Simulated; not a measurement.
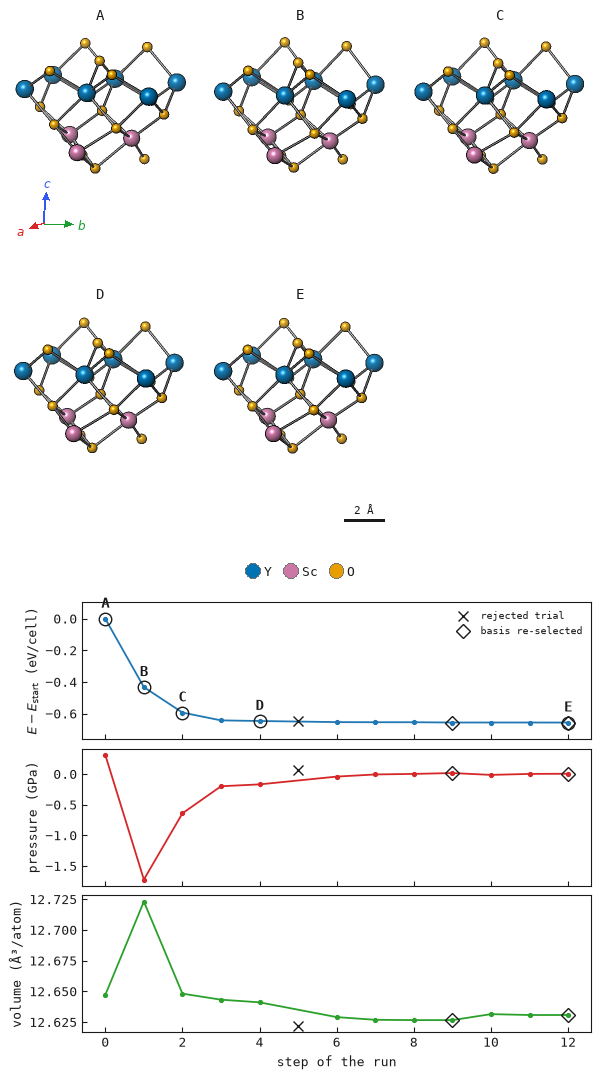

Frames of a relaxation of solid YScO$_{3}$ (built on the B-type host type), marked on the history of the run. Style: ball-and-stick. Shown: the atoms within 4.2 Å of the atom that moves most (axes of the conventional cell (2 times the calculation's cell)), slightly off an axis. Lengths and directions refer to the drawn axes.

All numbers below come from DFT, PBE, plane waves, PAW. Settings: plane-wave cutoff 420 eV; k-point mesh 8 × 8 × 4; occupations fermi dirac; smearing width 0.02 eV; no spin polarisation; cell and atoms relaxed; force threshold 0.005 eV/Å.

Describe the path.

Answer. After 9 accepted moves (12 points after the start) the energy has fallen by 0.656 eV per cell of the calculation. The largest force component goes from 1.7 to 0.0042 eV/Å. Pressure: 0.31 GPa at the start and 0.01 GPa at the end. The line search rejected the trial step at point 5 of the run, counted from 0. The SCF was repeated twice at an unchanged geometry on a basis and grid sized afresh for the cell, which shifted the energy by 1.8 meV per cell of the calculation at most. An O atom moves most relative to the cell: 0.17 Å along [−1 0 −3]. Largest moves by element: O 0.17 Å, Sc 0.13 Å, Y 0.06 Å. The drawn cell changes as follows: a 13.558 → 13.828 Å (+2.0 %), b 3.393 → 3.357 Å (−1.1 %), c 8.379 → 8.305 Å (−0.9 %), β 100.1° → 100.6°; the volume changes by −0.1 %. Among the contacts that change: O–Sc 2.636 → 2.750 Å, O–Y 2.340 → 2.451 Å, O–Y 2.195 → 2.294 Å, O–Y 2.174 → 2.262 Å. Among the angles between lasting bonds that change: O–Sc–O 107.6° → 101.3°, Y–O–Sc 155.6° → 150.1°, Sc–O–Sc 104.0° → 108.8°. The space group stays Cm (No. 8). The run took 70 s on 1 × NVIDIA H100 80GB HBM3 with 2 threads of AMD EPYC 7R13 Processor (Zen 3), with other jobs on the host, peak memory 1.4 GiB. Energy changes below include the shifts from bases selected anew. From step 0 to 1: an O atom moves most (0.18 Å), volume +0.6 %, energy −0.432 eV per cell of the calculation. From step 1 to 2: an O atom moves most (0.07 Å), volume −0.6 %, energy −0.161 eV per cell of the calculation. From step 2 to 4: O atoms move most (0.10 Å), energy −53.5 meV per cell of the calculation. From step 4 to 12: an O atom moves most (0.06 Å), energy −9.9 meV per cell of the calculation.

| step | E − E(0), meV/atom | largest force component, eV/Å | pressure, GPa | volume, Å³/atom | note |
| --- | --- | --- | --- | --- | --- |
| 0 | 0.00 | 1.7172 | 0.31 | 12.647 |  |
| 1 | -28.81 | 0.8317 | -1.72 | 12.723 |  |
| 2 | -39.51 | 0.3433 | -0.64 | 12.648 |  |
| 3 | -42.81 | 0.3666 | -0.20 | 12.643 |  |
| 4 | -43.07 | 0.2647 | -0.17 | 12.641 |  |
| 5 | -42.98 | 0.4104 | 0.07 | 12.622 | rejected |
| 6 | -43.54 | 0.0709 | -0.04 | 12.629 |  |
| 7 | -43.59 | 0.0081 | -0.01 | 12.627 |  |
| 8 | -43.59 | 0.0030 | 0.00 | 12.627 |  |
| 9 | -43.71 | 0.0032 | 0.02 | 12.627 | same geometry, new basis |
| 10 | -43.71 | 0.0113 | -0.01 | 12.632 |  |
| 11 | -43.71 | 0.0042 | 0.00 | 12.631 |  |
| 12 | -43.73 | 0.0042 | 0.01 | 12.631 | same geometry, new basis |
